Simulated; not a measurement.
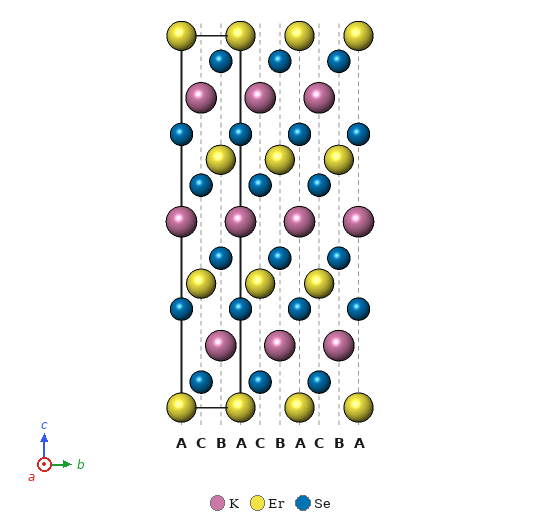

Projection along an edge of the hexagonal mesh, stacking direction c upwards. The dashed lines mark the three columns A (0, 0), B (1/3, 2/3) and C (2/3, 1/3). The sequence starts with the first layer at or above the cell's origin.

KErSe₂: the input geometry of an electronic-structure calculation (not necessarily at equilibrium); the starting structure was generated, so it need not be a known form of this composition.

### Give the sequence of layers in one repeat, with element and column.

Er(A) – Se(C) – K(B) – Se(A) – Er(C) – Se(B) – K(A) – Se(C) – Er(B) – Se(A) – K(C) – Se(B) (twelve layers in 22.57 Å).

### How are the Se layers alone stacked?

Se layers alone: CABCAB, the cubic type.

### Which positions between or in the Se layers do the other atoms fill?

K: three octahedral sites; Er: three octahedral sites in each hexagonal cell.

### What short polytype symbol fits?

Polytype symbol O3, Delmas's symbol (site of K and number of slabs in the repeat).

Heights of the layers:

| layer | atoms (column) | height (Å) | to next (Å) |
| --- | --- | --- | --- |
| 1 | Er(A) | 0.00 | 1.54 |
| 2 | Se(C) | 1.54 | 2.22 |
| 3 | K(B) | 3.76 | 2.22 |
| 4 | Se(A) | 5.98 | 1.54 |
| 5 | Er(C) | 7.52 | 1.54 |
| 6 | Se(B) | 9.07 | 2.22 |
| 7 | K(A) | 11.29 | 2.22 |
| 8 | Se(C) | 13.50 | 1.54 |
| 9 | Er(B) | 15.05 | 1.54 |
| 10 | Se(A) | 16.59 | 2.22 |
| 11 | K(C) | 18.81 | 2.22 |
| 12 | Se(B) | 21.03 | 1.54 |

The calculation behind this (4 atoms in its input, 3 SCF iterations) needed 49 s (wall time) on 4 threads (processor not recorded). The program was a development build.
